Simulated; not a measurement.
Ir6Ru17

Input file:

```
crystal:
  lattice:
    - [2.684358, -4.653498, -4.252936]
    - [-5.372482, -0.001935, -4.253197]
    - [2.68645, 4.65325, -4.251341]
  atoms:
    - { symbol: Ru, position: [0.4163969849, 0.5847998763, 0.7439841271] }
    - { symbol: Ru, position: [0.0860209461, 0.2547268609, 0.4134003097] }
    - { symbol: Ru, position: [0.7509187875, 0.9156280324, 0.0822761026] }
    - { symbol: Ru, position: [0.2468597359, 0.4152329183, 0.0897851043] }
    - { symbol: Ru, position: [0.916045912, 0.0806749163, 0.751431927] }
    - { symbol: Ru, position: [0.5769139288, 0.7455840803, 0.420349397] }
    - { symbol: Ru, position: [0.0824769385, 0.7490098013, 0.9168780179] }
    - { symbol: Ru, position: [0.7486438987, 0.4174185978, 0.5828309164] }
    - { symbol: Ru, position: [0.4141091444, 0.082900975, 0.250876636] }
    - { symbol: Ru, position: [0.2478347072, 0.0833298654, 0.9187032228] }
    - { symbol: Ru, position: [0.9154502556, 0.7472553006, 0.5844474601] }
    - { symbol: Ru, position: [0.5797716725, 0.4154922776, 0.2530402] }
    - { symbol: Ru, position: [0.4159646029, 0.2518684723, 0.5807072423] }
    - { symbol: Ru, position: [0.084265846, 0.9161014576, 0.2492327064] }
    - { symbol: Ru, position: [0.7480700883, 0.5838196897, 0.9150698381] }
    - { symbol: Ru, position: [0.5817159089, 0.9136431055, 0.7479043435] }
    - { symbol: Ru, position: [0.9180896966, 0.2499980532, 0.085694015] }
    - { symbol: Ir, position: [0.0812244621, 0.4166172086, 0.7502885733] }
    - { symbol: Ir, position: [0.748941139, 0.0826469265, 0.4168497543] }
    - { symbol: Ir, position: [0.4149101051, 0.750405551, 0.0834506204] }
    - { symbol: Ir, position: [0.5821431984, 0.2494521192, 0.9168587236] }
    - { symbol: Ir, position: [0.2508290825, 0.9124137446, 0.5831210208] }
    - { symbol: Ir, position: [0.9191121771, 0.5807792806, 0.2506060575] }
basis:
  ecutwfc: 420
kpoints:
  mp_grid: { grid: [5, 5, 5] }
hamiltonian:
  xc: pbesol
scf:
  occupations: { method: gaussian, width: 0.1 }
  n_extra_bands: 11
output:
  forces: true
  stress: true
  eigenvalues: true
  populations: true
  dos:
    method: { smearing: { sigma: 0.1, scheme: gaussian } }
    projected: true
    de: 0.02
  write_density: true
  write_potential: true
  elf: true
  volumetric_format: npy
```

Command:

```sh
dft run input.yaml --threads 4 --pin off --max-ram 9216MiB --backend cpu --events-out ev --progress --plain --runs-dir out
```

Below, planes, directions and counts refer to the conventional cell (a = 10.06 Å, b = 9.30 Å, c = 6.85 Å, α = 90.00°, β = 96.06°, γ = 90.00°).

Space group C2 (the run itself found P1); a generated structure, not necessarily the stable one; computed without spin polarisation.

All numbers below come from an electronic-structure code, DFT PBEsol, scalar-relativistic, plane waves, PAW.

**What can the converged valence pseudo-density and electron localisation function tell about the bonding?**

Ir–Ru (2.68 Å): ρ at the midpoint is about 0.44 e/Å³; the ELF is about 0.35 at the midpoint.
Ir–Ru (2.69 Å): ρ is about 0.43 e/Å³ halfway; the ELF is about 0.35 at the midpoint.

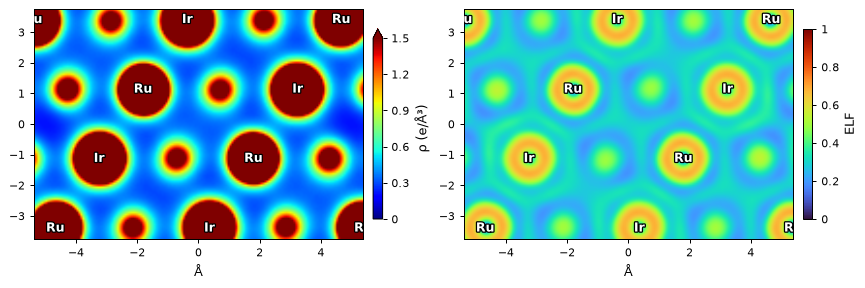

Computed valence pseudo-density and electron localisation function on the (010) plane of the conventional cell, in this order. Atoms just off the plane (Ru, 0.8 Å away) can leave unmarked features too.

Core electrons are frozen (PAW), and the valence fields are smoothed inside the atomic spheres.

Run time: the PBEsol single point behind this (23 atoms in its input) took 1.9 min of wall time on 4 threads of Intel Xeon 6975P-C (Granite Rapids), with a peak memory of 3.8 GiB. The host was shared, and the program was a development build.
